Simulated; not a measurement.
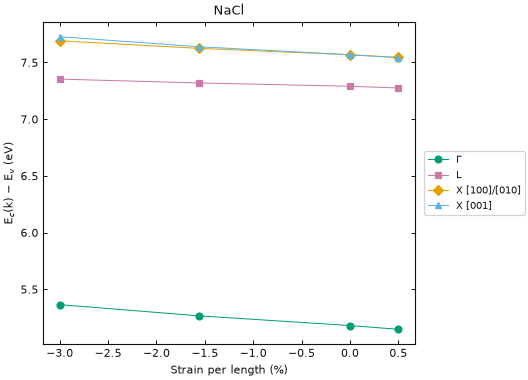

Lowest conduction level at each named k point, counted from the valence-band top at Γ. The names follow the standardised cell of this lattice; in reduced coordinates of the cell that was run, L is (0.5, 0.5, 0.5).

System: rocksalt NaCl, space group Fm-3m, 2 atoms in the primitive cell, relaxed with r2SCAN; unstrained, cubic a = 5.605 Å. The cell is strained biaxially in the xy plane; the length along z is relaxed again with r2SCAN. Points keep the names and reduced coordinates of the unstrained primitive cell. PBE, built-in PAW set, no spin polarisation, no spin-orbit coupling, 8×8×8 k mesh, 420 eV cutoff, Fermi-Dirac smearing of 0.02 eV.

Question: How does each level move from −3 % to +0.5 %?

Answer: Γ falls by 0.21 eV, L falls by 0.08 eV, X [100]/[010] falls by 0.15 eV and X [001] falls by 0.19 eV.

Question: How fast do the levels move with strain?

Answer: Straight lines through the points have slopes of −61 at Γ, −22 at L, −41 at X [100]/[010] and −52 at X [001] (meV for each 1 % of strain).

Question: Which of these conduction levels is lowest, and does that change?

Answer: The lowest is the one at Γ, over the whole range, so among these points the gap stays direct.

The values:
| strain | Γ (eV) | L (eV) | X [100]/[010] (eV) | X [001] (eV) |
| --- | --- | --- | --- | --- |
| −3 % | 5.36 | 7.35 | 7.69 | 7.73 |
| −1.56 % | 5.27 | 7.32 | 7.62 | 7.64 |
| 0 % | 5.18 | 7.29 | 7.57 | 7.57 |
| +0.5 % | 5.15 | 7.27 | 7.54 | 7.54 |

The strain splits the threefold valence top at Γ, and levels count from its highest part. LDA, GGA and most meta-GGA functionals understate gaps.

Run times: 4 timed runs behind this (PBE single point; inputs of 2 atoms) took 1.1 to 4.9 s of wall time each, on 2 to 4 threads (processor not recorded). Launch command of the longest: `dft run input.yaml --threads 4 --pin off --max-ram 3686MiB --backend cpu --events-out ev --progress --plain --runs-dir out`. The program was a development build.
